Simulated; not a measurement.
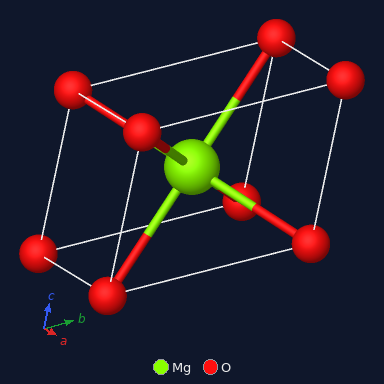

System: MgO, space group Fm-3m (No. 225) (cell built by us, not taken from a database). The picture shows the cell.

Input of the run:
```
crystal:
  lattice:
    - [0.0, 2.12687993, 2.12687993]
    - [2.12687993, 0.0, 2.12687993]
    - [2.12687993, 2.12687993, 0.0]
  atoms:
    - { symbol: Mg, position: [0.5, 0.5, 0.5] }
    - { symbol: O, position: [0.0, 0.0, 0.0] }
basis:
  ecutwfc: 420
kpoints:
  mp_grid: { grid: [12, 12, 12] }
hamiltonian:
  xc: pbe
scf:
  occupations: { method: fixed }
output:
  eigenvalues: true
phonons:
  method: dfpt
  dielectric: true
  rigid_motions: translations
  eigenvectors: true
  qmesh: [4, 4, 4]
  temperatures: { t_max: 1000, t_step: 100 }
  qpath:
    path:
      - [[0.0, 0.0, 0.0], [0.5, 0.0, 0.5], [0.625, 0.25, 0.625]]
      - [[0.375, 0.375, 0.75], [0.0, 0.0, 0.0], [0.5, 0.5, 0.5], [0.5, 0.25, 0.75], [0.5, 0.0, 0.5]]
    npoints: 8
```

Launched with:
```bash
dft run input.yaml --threads 1 --pin off --max-ram 2048MiB --backend cpu --events-out ev --progress --plain --runs-dir out
```

How it was computed, with an electronic-structure code: harmonic phonon frequencies at the irreducible points of a q mesh with atoms at rest in the given cell, q in fractions of the reciprocal cell vectors, no long-range term at q = 0, imaginary frequencies are negative, the first points where there are many; plane waves with PAW datasets. Level: PBE, no spin polarisation.

- wave cutoff: 420 eV
- k mesh: 12×12×12
- occupations: fixed
- pressure: 0 GPa
- phonon method: linear response
- q mesh: 4×4×4

Describe the result: the phonon frequencies at several wave vectors (in fractions of the reciprocal vectors of the given cell).

No frequency is imaginary, so the structure is stable to these displacements at the wave vectors computed. The highest mode among the wave vectors computed lies at 647.2 cm⁻¹, at (0 0 0.25) (at the zone centre itself the field of polar modes is left out).

| at | frequency (cm⁻¹) |
| --- | --- |
| (0 0 0) | 0.0 |
| (0 0 0) | 0.0 |
| (0 0 0) | 0.0 |
| (0 0 0) | 364.8 |
| (0 0 0) | 364.8 |
| (0 0 0) | 364.8 |
| (0 0 0.25) | 171.9 |
| (0 0 0.25) | 171.9 |
| (0 0 0.25) | 315.4 |
| (0 0 0.25) | 358.4 |
| (0 0 0.25) | 358.4 |
| (0 0 0.25) | 647.2 |
| (0 0 −0.5) | 257.7 |
| (0 0 −0.5) | 257.7 |
| (0 0 −0.5) | 338.1 |
| (0 0 −0.5) | 338.1 |
| (0 0 −0.5) | 527.2 |
| (0 0 −0.5) | 547.6 |
| (0 0.25 0.25) | 211.1 |
| (0 0.25 0.25) | 211.1 |
| (0 0.25 0.25) | 306.2 |
| (0 0.25 0.25) | 390.3 |
| (0 0.25 0.25) | 390.3 |
| (0 0.25 0.25) | 596.1 |
| (0 0.25 −0.5) | 267.2 |
| (0 0.25 −0.5) | 310.6 |
| (0 0.25 −0.5) | 383.4 |
| (0 0.25 −0.5) | 411.9 |
| (0 0.25 −0.5) | 430.0 |
| (0 0.25 −0.5) | 533.4 |
| (0 0.25 −0.25) | 246.4 |
| (0 0.25 −0.25) | 307.5 |
| (0 0.25 −0.25) | 348.1 |
| (0 0.25 −0.25) | 394.0 |
| (0 0.25 −0.25) | 431.3 |
| (0 0.25 −0.25) | 564.3 |
| (0 −0.5 −0.5) | 279.6 |
| (0 −0.5 −0.5) | 279.6 |
| (0 −0.5 −0.5) | 400.1 |
| (0 −0.5 −0.5) | 418.1 |
| (0 −0.5 −0.5) | 418.1 |
| (0 −0.5 −0.5) | 525.8 |
| (0.25 −0.5 −0.25) | 328.4 |
| (0.25 −0.5 −0.25) | 357.3 |
| (0.25 −0.5 −0.25) | 357.3 |
| (0.25 −0.5 −0.25) | 419.6 |
| (0.25 −0.5 −0.25) | 474.4 |
| (0.25 −0.5 −0.25) | 474.4 |

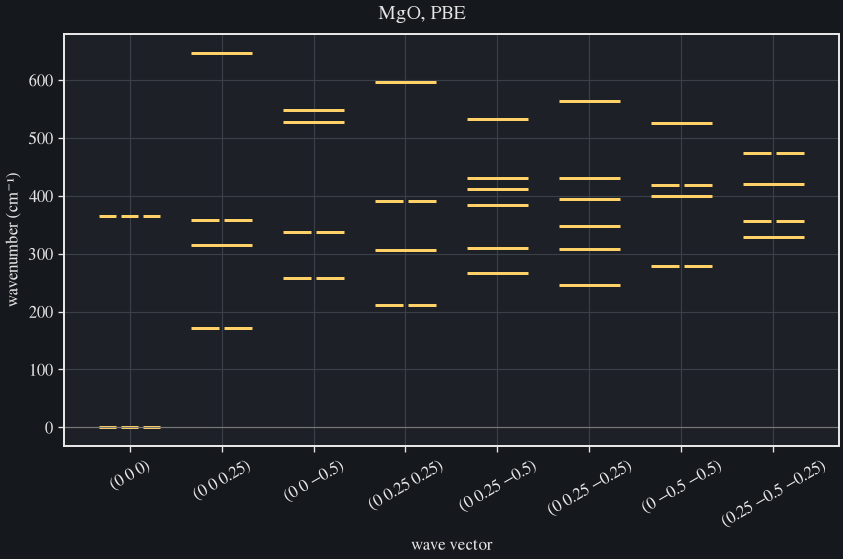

Imaginary frequencies are drawn as negative.

Time and hardware: the PBE phonon run behind this needed 4.6 min on one thread of Arm Neoverse V2, with a peak memory of 1.1 GiB. The host was shared with other jobs. The program was a development build.
